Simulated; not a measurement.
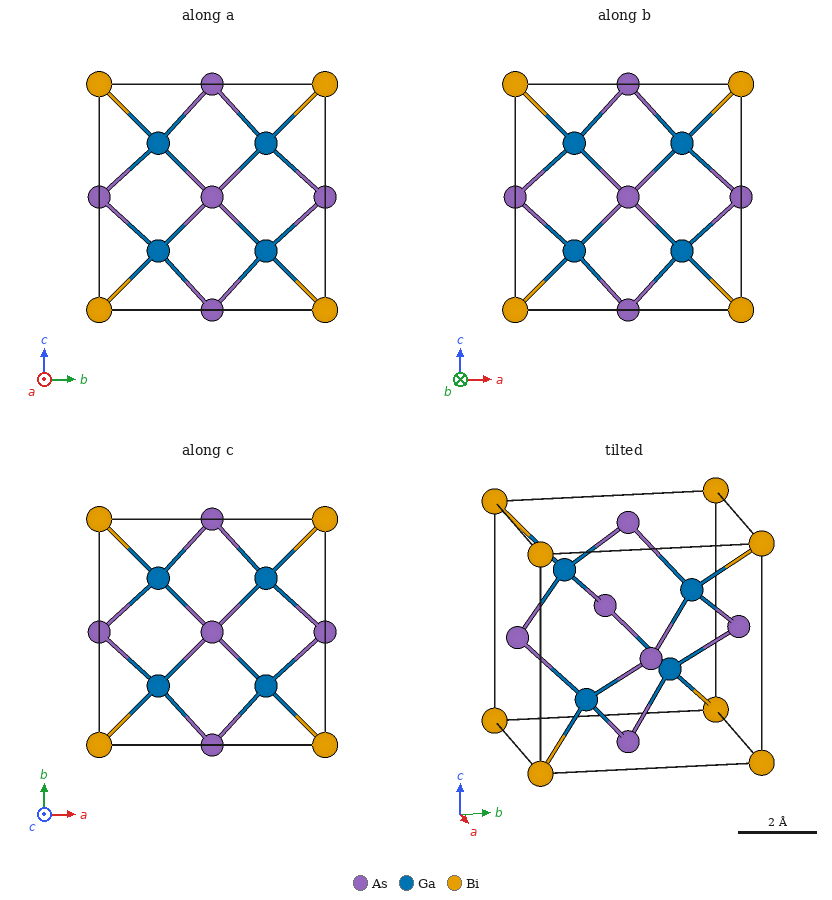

The structure above is drawn in ball-and-stick style and viewed along the a axis, along the b axis, along the c axis and slightly off an axis. The parallelepiped is the conventional unit cell.

Lattice parameters: a = 5.842 Å, b = 5.842 Å, c = 5.842 Å, α = 90.00°, β = 90.00°, γ = 90.00°. Put a along x and b in the xy plane.

Q: Write down what is shown as a POSCAR file, with free fractional coordinates to two decimals.

A:
```
As Ga Bi
1.0
     5.842    0.000    0.000
     0.000    5.842    0.000
     0.000    0.000    5.842
As Ga Bi
3 4 1
Direct
  0.00 0.50 0.50
  0.50 0.00 0.50
  0.50 0.50 0.00
  0.74 0.26 0.26
  0.26 0.74 0.26
  0.26 0.26 0.74
  0.74 0.74 0.74
  0.00 0.00 0.00
```

The structure was taken from a structure type filled with these elements by a generator (whether the compound takes this form wasn't checked). Earlier steps of the study may have refined or changed the cell and positions. The program was used for an electronic-structure calculation on it.

Run time: the r2SCAN single point behind this (8 atoms in its input) took 12 s of wall time on 2 threads of AMD EPYC 7R13 (Zen 3), with a peak memory of 1 GiB. The host was shared, so the time is rough. The program was a development build.
